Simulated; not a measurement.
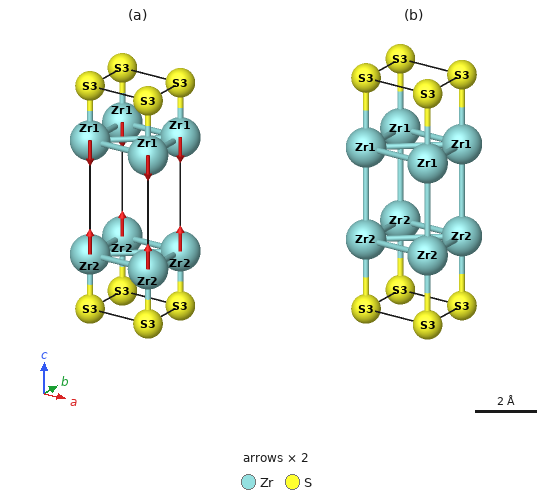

The structure of a crystal of Zr2S (a generated structure, set up in P6/mmm) (coarse preliminary run) before (left) and after (right) a relaxation, at one scale. The red arrows give the displacements (the part carried along by the change of the cell is left out), 2 times their true length.

The picture is a ball-and-stick view of the cell of the calculation, seen slightly off an axis.

Theory: DFT PBE, scalar-relativistic, plane waves, PAW.

Input file:
```yaml
crystal:
  lattice:
    - [3.04558097, 0.0, 0.0]
    - [-1.52279049, 2.63755049, 0.0]
    - [0.0, 0.0, 7.59042094]
  atoms:
    - { symbol: Zr, position: [0.0, 0.0, 0.75508289] }
    - { symbol: Zr, position: [0.0, 0.0, 0.24491711] }
    - { symbol: S, position: [0.0, 0.0, 0.0] }
basis:
  ecutwfc: 420
kpoints:
  mp_grid: { grid: [6, 6, 2] }
hamiltonian:
  xc: pbe
scf:
  occupations: { method: gaussian, width: 0.1 }
  lower_state_search: "off"
output:
  forces: true
  stress: true
  eigenvalues: true
relax:
  adjacent_minimum: "off"
  f_tol: 0.04
  max_steps: 70
  cell: { stress_tol: 0.4 }
```

Run as
```bash
dft run input.yaml --threads 1 --pin off --max-ram 2560MiB --backend cpu --events-out ev --progress --plain --runs-dir out
```

> Summarise the run.

The largest moves relative to the cell, 0.44 Å, are those of Zr1 and Zr2. Zr2 goes along +c. S stays in place. The volume changes by +16.8 %, with a = b 3.046 → 3.234 Å (+6.2 %), c 7.590 → 7.861 Å (+3.6 %). Near-neighbour distances that change, for instance: Zr1–Zr2 3.872 → 3.131 Å, Zr1–S3 1.859 → 2.365 Å, Zr1–Zr1 3.046 → 3.234 Å. The space group stays P6/mmm (No. 191). Over 6 accepted moves (7 points after the start) the energy falls by 7.400 eV per cell of the calculation. The largest force component goes from 19 to 0.0013 eV/Å. The pressure goes from 68.72 to −0.22 GPa. At 1 point the geometry stayed and the basis and grid were re-selected for the new cell (energy shift of 1.6 meV per cell of the calculation at most each time). Cost: 12 s on 1 thread of Arm Neoverse V1, on a shared host, peak memory 0.33 GiB.

Limits of the set-up: the k-point mesh may be coarse for a cell with partly filled bands.
